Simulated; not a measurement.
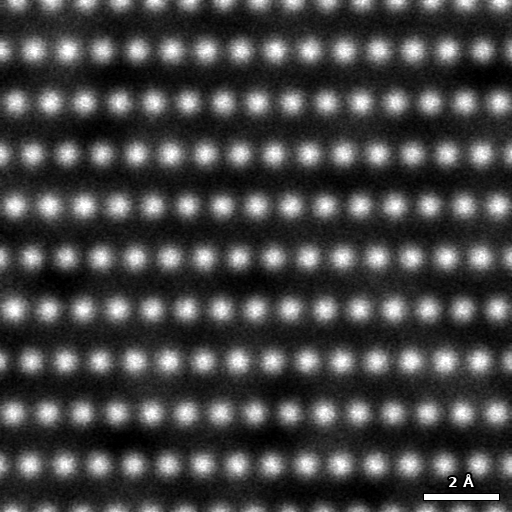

Z-contrast image of Ti (Fm-3m, No. 225). Simulated incoherent Z contrast: every atom adds Z^1.6 spread by a probe of 0.50 Å full width; channelling and multiple scattering are left out. The probe carries 25 % of its weight in a tail 2.5 times as wide. Shot noise, a slight drift and the speckle of an amorphous layer were added. Structure: coordinates from a relaxation with DFT, LDA (PW92), plane waves (420 eV) with PAW, scalar-relativistic; the starting structure was generated, so it need not be a known form of this composition.

```
CELL_PARAMETERS angstrom
4.00487 0.00000 0.00000
0.00000 4.00487 0.00000
0.00000 0.00000 4.00487
ATOMIC_POSITIONS crystal
Ti 0.00000 0.00000 0.00000
Ti 0.00000 0.50000 0.50000
Ti 0.50000 0.00000 0.50000
Ti 0.50000 0.50000 0.00000
```

> Which beam direction gives this image, [001], [221], [210] or [110]? (Directions equivalent by symmetry count as one.)

[221]. The projected cells are 2.00 × 2.00 Å, 90° for [001]; 0.94 × 1.49 Å, 108° for [221]; 0.90 × 2.00 Å, 90° for [210]; 2.45 × 2.45 Å, 109° for [110], and the image repeats as the [221] one does.

Timing: the run behind this took 3.8 s of wall time on 2 threads of Arm Neoverse V1. The host was shared, so the time is rough. The program was a development build.
